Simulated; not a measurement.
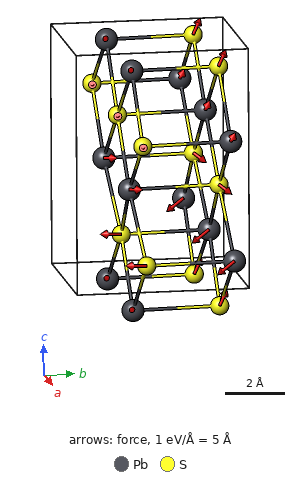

Starting geometry of a crystal of PbS (a generated structure, set up in P1) (coarse preliminary run) with the computed forces as red arrows. The picture is a ball-and-stick view of the cell of the calculation, repeated 2 × 1 × 1 with one cell outlined, seen slightly off an axis.

Method: DFT PBE, scalar-relativistic, plane waves, PAW.

Input file:
```yaml
crystal:
  lattice:
    - [-0.0505883243, 4.3268788137, -0.0170633419]
    - [-0.0436093738, -0.0241370138, 6.0057416698]
    - [8.3974458406, -0.1011766486, -0.0616581373]
  atoms:
    - { symbol: Pb, position: [0.0091985739, 0.7661039962, 0.2537507949] }
    - { symbol: Pb, position: [-0.0084943991, 0.7501865429, 0.7514944896] }
    - { symbol: Pb, position: [0.5138253965, 0.2480766433, -0.0033102121] }
    - { symbol: Pb, position: [0.4879984329, 0.233690478, 0.4984839457] }
    - { symbol: S, position: [-0.0096243671, 0.2586991642, 0.2455316006] }
    - { symbol: S, position: [0.0012481231, 0.2382281615, 0.745995279] }
    - { symbol: S, position: [0.510031695, 0.7520854462, 0.0018716247] }
    - { symbol: S, position: [0.4958165449, 0.7529295677, 0.5061824775] }
basis:
  ecutwfc: 420
kpoints:
  mp_grid: { grid: [4, 2, 2] }
hamiltonian:
  xc: pbe
scf:
  occupations: { method: gaussian, width: 0.1 }
  lower_state_search: "off"
output:
  forces: true
  stress: true
  eigenvalues: true
relax:
  adjacent_minimum: "off"
  f_tol: 0.025
  max_steps: 60
  cell: { stress_tol: 0.25 }
```

Run as
```bash
dft run input.yaml --threads 1 --pin off --max-ram 2048MiB --backend cpu --events-out ev --progress --plain --runs-dir out
```

What follows when this structure is relaxed?

Answer. It isn't relaxed: the largest force vector, on S5, is 0.17 eV/Å. The final displacements follow the starting forces only in part (cosine between the two patterns 0.36). Over 7 accepted moves (8 points after the start) the energy falls by 52.1 meV per atom. The largest force component goes from 0.16 to 0.019 eV/Å. Pressure: 0.87 GPa at the start and 0.04 GPa at the end. At 1 point the geometry stayed and the basis and grid were re-selected for the new cell (energy shift of 1.2 meV per atom at most each time). The atom that moves furthest relative to the cell is S5 (0.49 Å along −b). By element the largest moves are S 0.49 Å, Pb 0.32 Å. The drawn cell changes as follows: a 4.327 → 4.245 Å (−1.9 %), b 6.006 → 6.898 Å (+14.9 %), c 8.398 → 8.495 Å (+1.1 %), α 90.8° → 88.5°, β 91.4° → 90.0°, γ 90.5° → 88.5°; the volume changes by +13.9 %. Near-neighbour distances that change, for instance: Pb3–S7 3.027 → 4.196 Å, Pb1–S5 3.048 → 4.197 Å, Pb2–S6 3.075 → 4.198 Å, Pb4–S8 3.118 → 4.196 Å. Near contacts open: Pb3–S7 (3.03 → 4.20 Å). Bond angles that change, for instance: Pb1–S5–Pb4 84.2° → 92.1°, S5–Pb4–S8 95.2° → 87.3°, S5–Pb1–S8 94.5° → 87.8°. The space group, which depends on the tolerance, stays P1 (No. 1).

The PBE cell relaxation behind this (8 atoms in its input) took 43 s of wall time on one thread of Intel Xeon 6975P-C (Granite Rapids), with a peak memory of 0.5 GiB. The host was shared, and the program was a development build.
